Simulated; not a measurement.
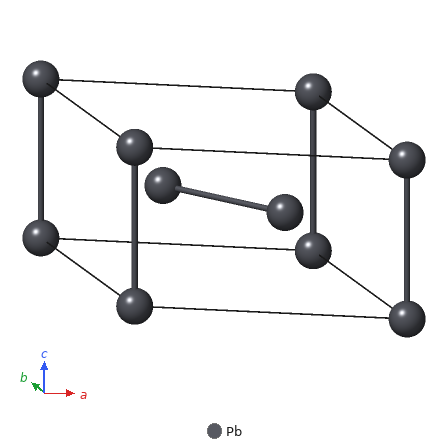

System: Pb, space group P6/mmm (No. 191). The picture shows the conventional cell.

The given structure:
```xyz
3
Lattice="5.8926 0.0000 0.0000 -2.9463 5.1031 0.0000 0.0000 0.0000 3.5055" Properties=species:S:1:pos:R:3 pbc="T T T"
Pb   -2.9463    5.1031    0.0000
Pb    0.0000    3.4021    1.7527
Pb    2.9463    1.7010    1.7527
```

Calculation: plane-wave DFT, scalar-relativistic PAW made under PBE with cores redone for the functional, no dispersion; the given relaxed cell is scaled uniformly, energy at zero smearing counts from the unscaled cell, pressure at the given Fermi-Dirac smearing is positive in compression. Level: BLYP, no spin polarisation.

wave cutoff 420 eV; smearing width 0.1 eV; k mesh 7×7×10.

V(given) is 35.14 Å³/atom.

Predict the energy change per atom and pressure against V/V(given). The V/V(given) takes the values 0.88, 0.92, 0.96, 1.00, 1.04, 1.08, 1.12.

A third-order Birch–Murnaghan fit gives V0 = 35.13 Å³/atom, B0 = 30.6 GPa and B′ = 4.7. The energy change per atom is 61.26 meV at V/V(given) 0.88 and 39.18 meV at 1.12; the lowest computed point is at V/V(given) 1.00 (0.00 meV), and no other minimum shows. The pressure falls from 5.31 GPa at V/V(given) 0.88 to −2.65 GPa at 1.12, and changes sign near 1.00.

```csv
V/V(given),energy change per atom (meV),pressure (GPa)
0.88,61.26,5.31
0.92,24.93,3.12
0.96,5.70,1.39
1.00,0.00,0.01
1.04,5.05,-1.08
1.08,18.68,-1.96
1.12,39.18,-2.65
```

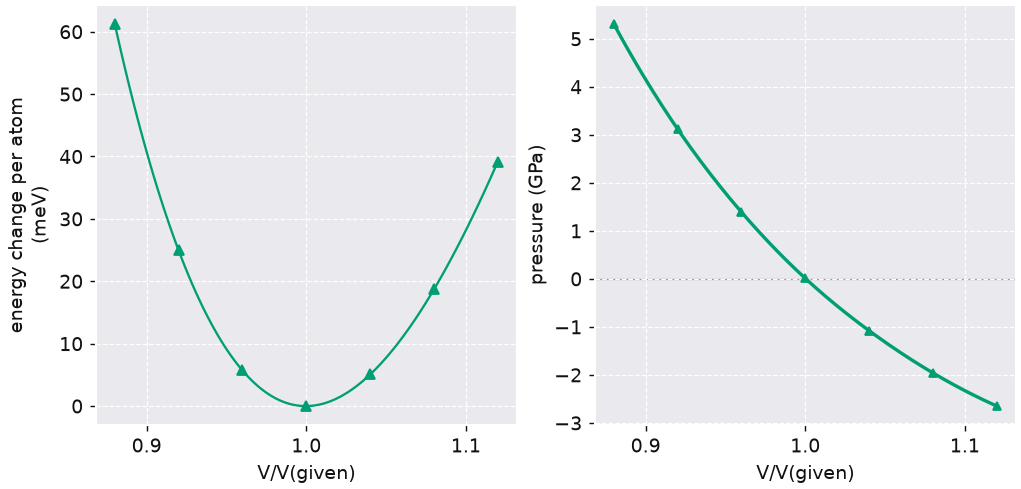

Time and hardware: 7 timed runs behind this (BLYP equation of state; inputs of 3 atoms) took 4.6 to 6.4 s of wall time each (median 5 s), on 2 threads (processor not recorded). The program was a development build.
